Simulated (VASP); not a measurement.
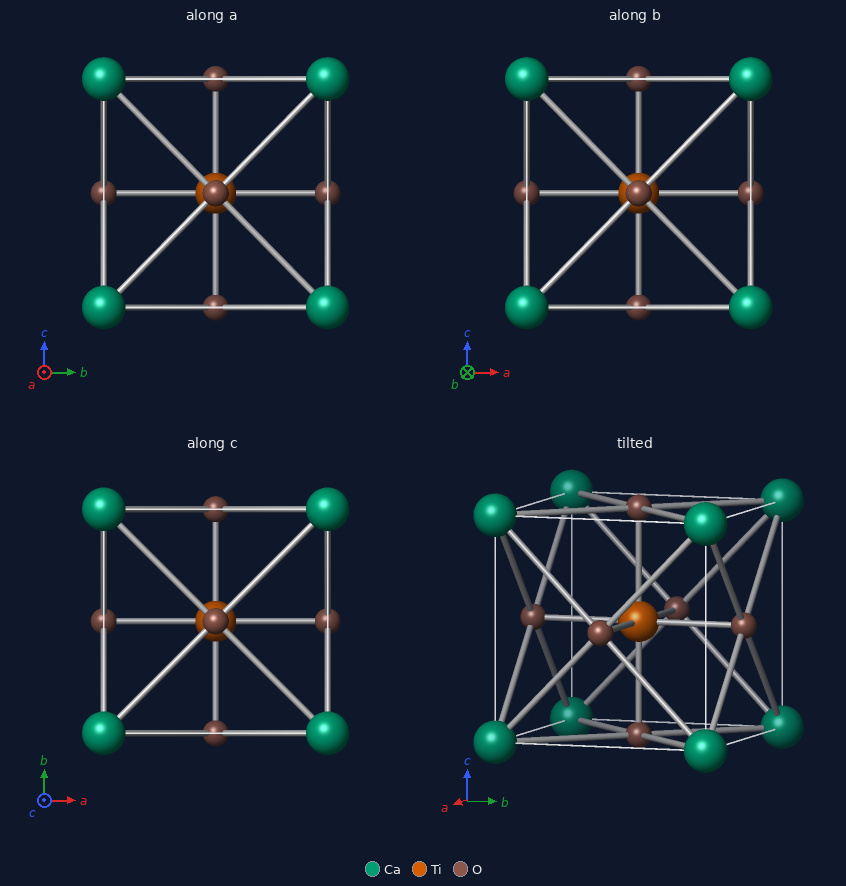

Shown here is a ball-and-stick view of the crystal, taken along the a axis, along the b axis, along the c axis and slightly off an axis. The frame is the unit cell; atoms at its boundary are shown with their periodic copies.

Lattice parameters: a = 3.8520 Å, b = 3.8520 Å, c = 3.9291 Å, α = 90.000°, β = 90.000°, γ = 90.000°.

Record the structure as a CIF in P1 with every atom of the cell.

```cif
data_structure
_symmetry_space_group_name_H-M 'P 1'
_symmetry_Int_Tables_number 1
_cell_length_a 3.8520
_cell_length_b 3.8520
_cell_length_c 3.9291
_cell_angle_alpha 90.000
_cell_angle_beta 90.000
_cell_angle_gamma 90.000
_cell_volume 58.30
loop_
_atom_site_label
_atom_site_type_symbol
_atom_site_fract_x
_atom_site_fract_y
_atom_site_fract_z
_atom_site_occupancy
Ca1 Ca 0.0000 0.0000 0.0000 1
Ti1 Ti 0.5000 0.5000 0.5000 1
O1 O 0.5000 0.5000 0.0000 1
O2 O 0.5000 0.0000 0.5000 1
O3 O 0.0000 0.5000 0.5000 1
```

Provenance: a structure type filled with these elements by a generator (whether the compound takes this form wasn't checked). The cell was then strained or its atoms displaced on purpose. It went into a calculation with VASP.

Timing: the PBE single point behind this (5 atoms in its input) took 61 s of wall time on one MPI rank of Intel Xeon Platinum 8488C. Command: `mpirun -np 1 vasp_std`. The host was shared, so the time is rough.
